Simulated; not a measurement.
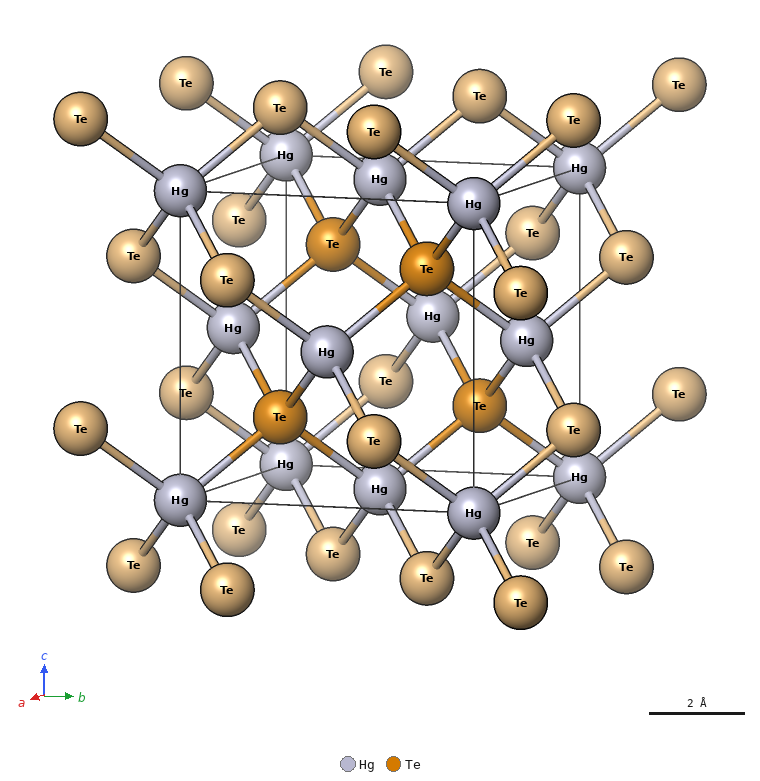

Figure 1. The structure as given in the input (ball-and-stick view of the cell 4 times as large as that of the calculation, set on its symmetry axes, seen slightly off an axis; neighbours outside the cell are drawn fainter). An atom can appear more than once, as a periodic image. Near neighbours in the periodic cell (some may lie outside the picture): Hg has 4 Te at 2.85 Å; Te has 4 Hg at 2.85 Å.

# Band-structure calculation, with input and output: HgTe

HgTe (F-43m, 2 atoms in the cell), computed with DFT r2SCAN, scalar-relativistic, plane waves, PAW, no spin polarisation.

**Output**
```
scf.n_extra_bands = 11 over 18 filled bands (N_el = 36.0): the run solves 29 bands
Engine: dft, aarch64-unknown-linux-gnu
Pseudopotentials: kind: paw
Pseudopotential: Hg, paw, valence charge 20, recommended cutoff 500 eV (meta_gga), Hg.paw
Pseudopotential: Te, paw, valence charge 16, recommended cutoff 500 eV (meta_gga), Te.paw
Functional definition: r2SCAN
  parameter k0 = 0.174
  parameter k1 = 0.065
  parameter a1 = 4.9479
  exchange = r2scan_x(k0 = k0, k1 = k1, a1 = a1)
  correlation = r2scan_c
Crystal: 2 atoms, lattice volume = 70.968 Å³
Basis set: ecut = 500 eV, 1807 PW (Γ), exchange–correlation on 144×144×144 points (64 copies of the dense FFT grid, shifted against one another)
Bands: 29, of which v1, the nominal top of the filled ones, is band 18 counted from 1 (17 counted from 0)
Symmetry: 24 space group operations
Space group: F-43m (ITA 216), of the structure as read, at distance tolerance 4.1e-5 Å
k-points: 47 of 1000 (time reversal used)
Non-local potential: Hg, projectors of the file, l = 0: 3, l = 1: 2, l = 2: 2, l = 3: 1
Non-local potential: Te, projectors of the file, l = 0: 2, l = 1: 2, l = 2: 2, l = 3: 2
PAW form: soft (Blöchl's): semilocal exchange-correlation on the pseudo side does not see the compensation charge
PAW frozen core: Hg, regenerated for the run's functional (the file was generated under x = pbe(κ = 0.804, μ = 0.2195149727645171), c = pbe(β = 0.06672455060314922))
PAW frozen core: Te, regenerated for the run's functional (the file was generated under x = pbe(κ = 0.804, μ = 0.2195149727645171), c = pbe(β = 0.06672455060314922))
PAW one-centre angular grid: Hg, 590 points (default); XC on 160 Gauss nodes
PAW one-centre angular grid: Te, 590 points (default); XC on 160 Gauss nodes
Initial density: superposition of atomic densities (neutral atoms: chi_scale 0, normalization atom), corrected by the library's trained network
Initial wavefunctions: pseudopotential atomic-orbital guess
Functional: x = r2scan, c = r2scan; τ floored in thin density (d = 2e-4 eV/Å³)
SCF iter   1: F=—  HF=-20823.044627 eV  |F-HF|=—  |Δ(HF+E_count)|=         —  Δρ=5.88e-3  dr2=2.08e-2  dr2_τ=1.54e-2  ethr=1.77e-3  ⟨swp⟩=6.1  Hψ=6670  notcnv=0  defer=44
preconditioner: auto → none  [insulator: Δε(μ)=0.633 eV  Ē_g=15.492 eV  σ=0.050 eV  W_gap=0.67  n_scr=14 (ndim 8)  ℏωp=18.7 eV  f_vac=0.195  D(μ)=0.06/eV (n_scr^D=0)  ε∞_Penn≈2.5]
SCF iter   2: F=—  HF=-20823.044170 eV  |F-HF|=—  |Δ(HF+E_count)|=   4.58e-4  Δρ=2.84e-3  dr2=3.14e-3  dr2_τ=1.35e-3  ethr=5.78e-5  ⟨swp⟩=2.0  Hψ=2362  notcnv=0  defer=270
SCF iter   3: F=—  HF=-20823.043839 eV  |F-HF|=—  |Δ(HF+E_count)|=   3.31e-4  Δρ=1.50e-3  dr2=4.47e-4  dr2_τ=8.01e-5  ethr=8.73e-6  ⟨swp⟩=2.0  Hψ=1465  notcnv=0  defer=270
SCF iter   4: F=—  HF=-20823.044041 eV  |F-HF|=—  |Δ(HF+E_count)|=   2.02e-4  Δρ=1.62e-4  dr2=8.28e-6  dr2_τ=2.24e-6  ethr=1.24e-6  ⟨swp⟩=2.0  Hψ=1517  notcnv=0  defer=270
SCF iter   5: F=—  HF=-20823.044043 eV  |F-HF|=—  |Δ(HF+E_count)|=   1.99e-6  Δρ=2.63e-5  dr2=3.07e-7  dr2_τ=2.02e-8  ethr=2.30e-8  ⟨swp⟩=2.0  Hψ=1776  notcnv=0  defer=270
SCF iter   6: F=-20823.044044 eV  HF=-20823.044044 eV  |F-HF|=1.68e-8  |Δ(HF+E_count)|=   3.21e-7  Δρ=9.51e-6  dr2=2.51e-8  dr2_τ=3.97e-9  ethr=2.78e-10  ⟨swp⟩=14.7  Hψ=10451  notcnv=0
SCF 1 converged in 6 iterations: F = -20823.044044 eV  dr2 = 2.51e-8
  greatest PAW one-centre occupation: 1.001 electrons in one spin orbital (limit 2), on the Hg atom at site 0 (counted from 0), in its partial waves of l = 0
```

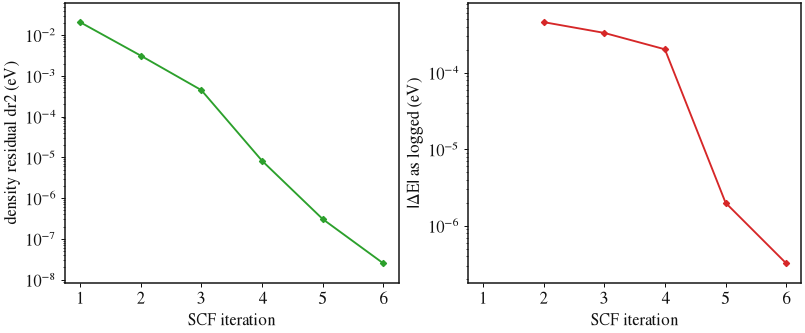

Figure 2. Convergence of the self-consistent field: density residual dr2 and size of the energy change against the SCF iteration. The residual falls at every step.

```
NSCF: frozen V_eff on 86 k-points
NSCF: frozen V_eff on 120 k-points
SCF converged after 6 iterations
Free energy (F): -20823.044044 eV
Harris-Foulkes:  -20823.044044 eV  (|F-HF|=1.68e-8)
Internal energy: -20823.043965 eV  (E = F + TS)
E sigma→0 (E₀):  -20823.044004 eV
Entropy (-TS):   -0.000078 eV (-0.039 meV/atom)
Fermi energy:    7.725320 eV
--- Per-component energies (eV) ---
  E_band       = -828.230340
  E_kinetic    = 782.707920
  E_local      = -4914.790930  (includes V_loc(G=0)·N_el)
  E_nonlocal   = -235.966374
  E_hartree    = 2382.481688
  E_xc         = -322.454086
  E_vxc        = -400.501536  (∫ρ·V_xc dr)
  E_paw        = -14657.986114  (= ΣΔE_a)
  E_vpaw       = -851.657151  (= ΣTr[D̂ρ^β])
  E_aug_tail   = 0.000344  (compensation charges beyond the density's cutoff)
  E_vtau       = 27.018073  (kinetic-family band-sum trace: ∫τ·v_τ [+ j·A + Jᵃ·Aᵃ] dr)
  E_ewald      = -3857.172341
  E_core_change = 0.135928  (= ΣΔE_core)
  E_smearing   = -0.000078  (= −TS)
  E_closure    = -0.000000  (closes the sum)
  Σ components = -20823.044044   (vs F -20823.044044, Δ=0.00e0)
--- Forces (eV/Å), atoms counted from 1 ---
  atom   1  Hg     0.00000000     0.00000000    -0.00000000
  atom   2  Te    -0.00000000     0.00000000    -0.00000000
  max |Σ_I F_I| component: 8.33e-17 eV/Å
--- Stress (GPa, compression-positive) ---
        0.014137       0.000000      -0.000000
        0.000000       0.014137       0.000000
        0.000000       0.000000       0.014137
  P = ⅓ Tr σ = 0.0141 GPa (0.141 kbar)
--- Band table (eV; the first three rows and the last of 47) ---
  k-point 0: bands = ["-109.3328", "-57.1771", "-57.1771", "-57.1771", "-29.6981", "-29.6981", "-29.6981", "-29.6892", "-29.6892", "-4.3258", "0.3405", "0.3405", "0.3405", "0.8463", "0.8463", "7.1819", "7.7099", "7.7099", "7.7099", "12.3904", "12.3904", "12.3904", "14.5162", "17.8199", "17.8199", "18.1024", "18.1024", "18.1024", "19.9630"]
  k-point 1: bands = ["-109.3328", "-57.1771", "-57.1771", "-57.1771", "-29.6981", "-29.6981", "-29.6981", "-29.6891", "-29.6891", "-4.2783", "0.3537", "0.3537", "0.3614", "0.8451", "0.8451", "6.2664", "7.6043", "7.6043", "8.3620", "12.2566", "12.5385", "12.5385", "15.1938", "17.1034", "17.1034", "17.6828", "19.1197", "19.1197", "20.7890"]
  k-point 2: bands = ["-109.3328", "-57.1772", "-57.1771", "-57.1771", "-29.6982", "-29.6980", "-29.6980", "-29.6891", "-29.6891", "-4.1502", "0.3870", "0.3870", "0.4404", "0.8443", "0.8443", "5.0467", "7.3511", "7.3511", "8.7621", "12.5291", "12.8583", "12.8583", "15.9547", "16.6963", "16.6963", "17.8646", "20.4691", "20.4691", "22.4115"]
  k-point 46: bands = ["-109.3328", "-57.1772", "-57.1772", "-57.1772", "-29.6984", "-29.6980", "-29.6976", "-29.6891", "-29.6888", "-3.6001", "0.5608", "0.6007", "0.7658", "0.8455", "1.4083", "2.3648", "5.2612", "5.3184", "10.8235", "12.1614", "14.0001", "14.4650", "17.5406", "19.2051", "19.3667", "19.3736", "21.4610", "22.7592", "22.9404"]
--- Löwdin populations: 2 sites ---
  site symbol       q [e]
     0     Hg     19.0199
     1     Te     16.7532
  spilling = 0.006305 (of n_electrons = 36.000000)
--- Bader charges: 2 sites ---
  site symbol  charge [e]  shift [e]
     0     Hg      0.1797     0.0000
     1     Te     -0.1797     0.0000
  estimated error of the sums over rays = 1.5e-4 e
```

**File populations.tsv**
```
# site	symbol	l	j	q
# orbitals = lowdin
# n_electrons = 36.000000
# spilling = 0.006305
0	Hg	0_5S	-	1.992605
0	Hg	0_6S	-	1.066248
0	Hg	1_5P	-	5.999082
0	Hg	2_5D	-	9.961916
1	Te	0_5S	-	1.926291
1	Te	1_5P	-	4.827492
1	Te	2_4D	-	9.999398
```

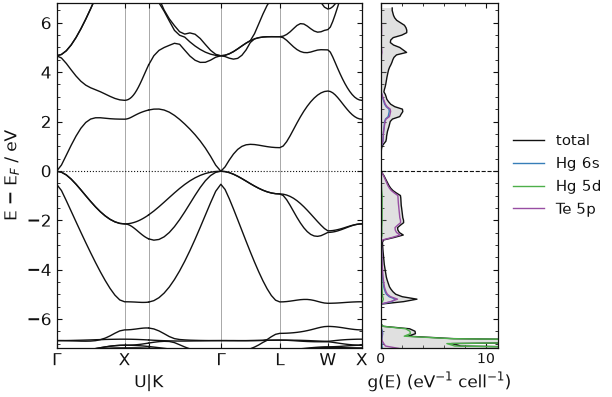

Figure 3. Band structure along Γ–X–U|K–Γ–L–W–X and density of states (projected on Löwdin-orthogonalised atomic shells), with energies from the Fermi level.

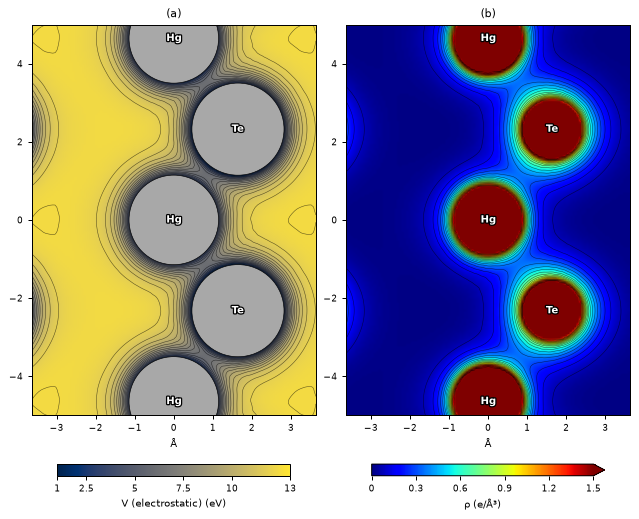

Figure 4. (a) electrostatic potential (local pseudopotential plus Hartree) felt by an electron; (b) valence charge density (pseudo) on the (110) plane of the conventional cell. Grey discs, where drawn, cover atomic cores. Atoms in the plane: Hg and Te. Hg–Te (2.85 Å): ρ at the midpoint is about 0.36 e/Å³. Away from the nuclei the density in this plane falls to 0.007 e/Å³ at its lowest. Outside the cores the potential energy rises away from the atoms and is highest about 2.8 Å from the nearest atoms; outside the discs it spans about 11 eV, and its zero is arbitrary. The fields are those of the smooth PAW valence density.

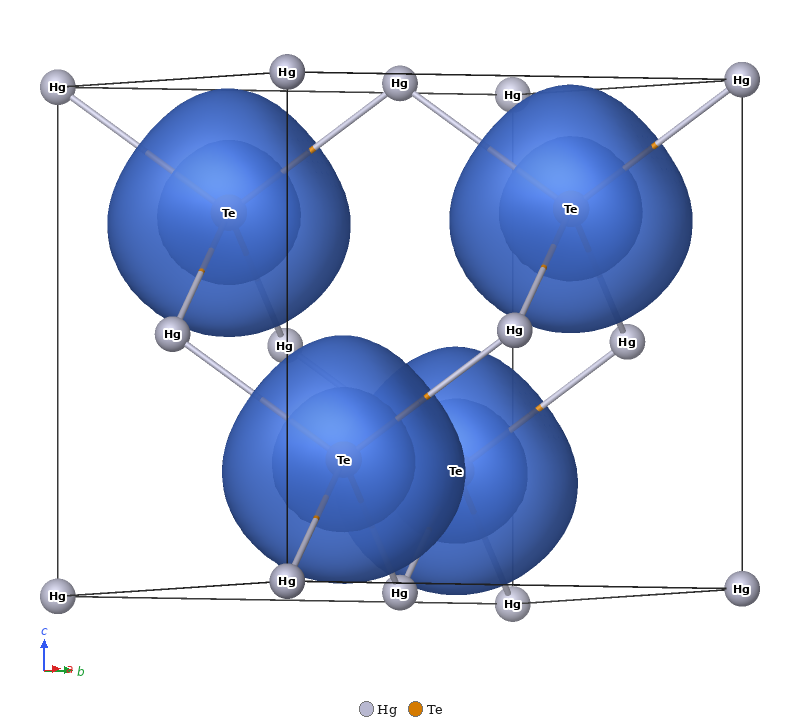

Figure 5. Isosurface of the ELF at 0.5 (blue), seen at an oblique angle. Only the valence region is drawn (cores and ρ < 0.01 e/Å³ removed). Sticks mark near contacts. The outline is the cell set on symmetry axes. Profiles from the grid: Hg–Te (2.85 Å): the ELF peaks at about 0.65 in the valence shell of Te, 1.2 Å from its nucleus, and drops to about 0.25 between the two atoms.

This output came from the following input.

**Input**
```yaml
crystal:
  lattice:
    - [0.0, 3.2860752822, 3.2860752822]
    - [3.2860752822, 0.0, 3.2860752822]
    - [3.2860752822, 3.2860752822, 0.0]
  atoms:
    - { symbol: Hg, position: [0.0, 0.0, 0.0] }
    - { symbol: Te, position: [0.25, 0.25, 0.25] }
basis:
  ecutwfc: 500
  ecutrho_ratio: 4
kpoints:
  mp_grid: { grid: [10, 10, 10] }
  band_path:
    path:
      - [[0.0, 0.0, 0.0], [-0.5, -0.5, 0.0], [-0.375, -0.375, 0.25]]
      - [[-0.375, 0.0, 0.375], [0.0, 0.0, 0.0], [0.0, 0.0, 0.5], [-0.5, -0.25, 0.25], [-0.5, -0.5, 0.0]]
    npoints: 14
hamiltonian:
  xc: r2scan
scf:
  occupations: { method: gaussian, width: 0.05 }
  n_extra_bands: 11
output:
  forces: true
  stress: true
  eigenvalues: true
  populations: true
  dos: { projected: true, de: 0.02, nscf_kmesh: { grid: [15, 15, 15] } }
  bader: true
  write_density: true
  write_potential: true
  elf: true
  volumetric_format: npy
```

Launch command:
```bash
dft run input.yaml --threads 2 --pin off --max-ram 2662MiB --backend cpu --events-out ev --progress --plain --runs-dir out
```

**Results in brief**

```tsv
quantity	value
outcome	converged
space group (tolerance 0.01 Å)	F-43m (216)
electrons treated	36
free energy	−20823.0440 eV
Fermi energy	7.725 eV
gap on the k-point mesh	none (metallic)
pressure	0.01 GPa
largest force (length of the vector)	under 0.001 eV/Å
hardware	2 threads of Arm Neoverse V2, 24 GiB of memory available, shared host
wall time	40 s (CPU time 79 s)
peak memory	0.59 GiB
```

**Remarks**

Spin–orbit coupling is left out, which matters for Hg.
